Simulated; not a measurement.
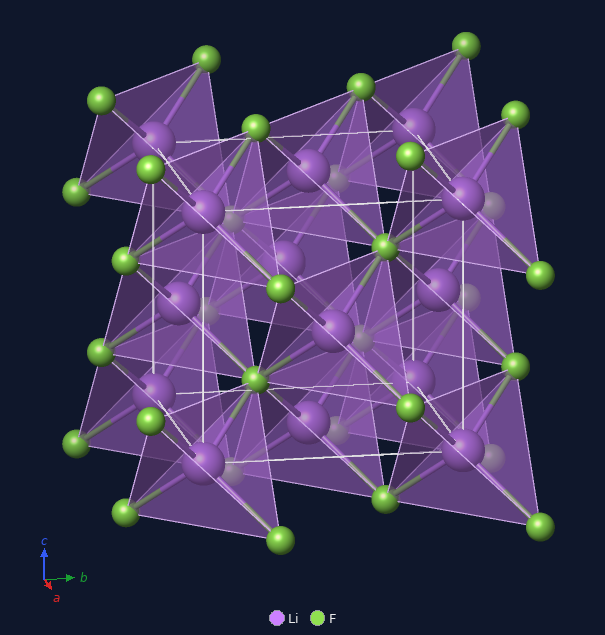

Shown here is a polyhedral view of the crystal, taken slightly off an axis. The edges of the drawn cell (a repeat of the simulation cell) are marked. Some atoms of the next cells are drawn as well.

LiF, a = 4.269 Å, b = 4.321 Å, c = 4.269 Å, α = 90.00°, β = 90.00°, γ = 90.00°. Strictly the space group is I-4m2 (No. 119, within 0.01 Å). It is a distorted form of a face-centred cubic structure, space group F-43m (No. 216) within 0.25 Å: zinc blende (sphalerite type). The model was built from a structure type filled with these elements by a generator (whether the compound takes this form wasn't checked). The cell was then strained or its atoms displaced on purpose. It was run through an electronic-structure code as a DFT input.

This one geometry was computed with an electronic-structure code (DFT, plane waves, PAW) at three levels of theory: r2SCAN, PBE and HSE06. It was relaxed with r2SCAN and then strained.

Which level gives the highest pressure at this volume, and what does that say about its equilibrium volume?

Highest: PBE (3.1 GPa), which points to the largest equilibrium volume. Lowest, with the smallest volume: r2SCAN (0.2 GPa). Levels within 0.5 GPa of each other can't be told apart.

How does the band gap change with the level of theory?

PBE: a gap of 7.93 eV, direct; r2SCAN: a gap of 8.67 eV, direct; HSE06: a gap of 10.12 eV, direct.

Collect the results in a table.

| level | cutoff (eV) | k-mesh of the run's cell | gap (eV) | pressure (GPa) |
| --- | --- | --- | --- | --- |
| r2SCAN | 500 | 10×10×10 | 8.67 | 0.2 |
| PBE | 420 | 10×10×10 | 7.93 | 3.1 |
| HSE06 | 420 | 8×8×8 | 10.12 | 1.0 |

Gaps are taken on the k-mesh, the band path or extra points of each run.

Wall time of the runs with 2 atoms in the input: PBE single point, 1.6 s; r2SCAN single point, 3 s; HSE06 single point, 28 s. They ran on 4 threads (processor not recorded). Launch command: `dft run input.yaml --threads 4 --pin off --max-ram 3686MiB --backend cpu --events-out ev --progress --plain --runs-dir out`. The times give a sense of scale, and aren't a controlled comparison. The program was a development build.
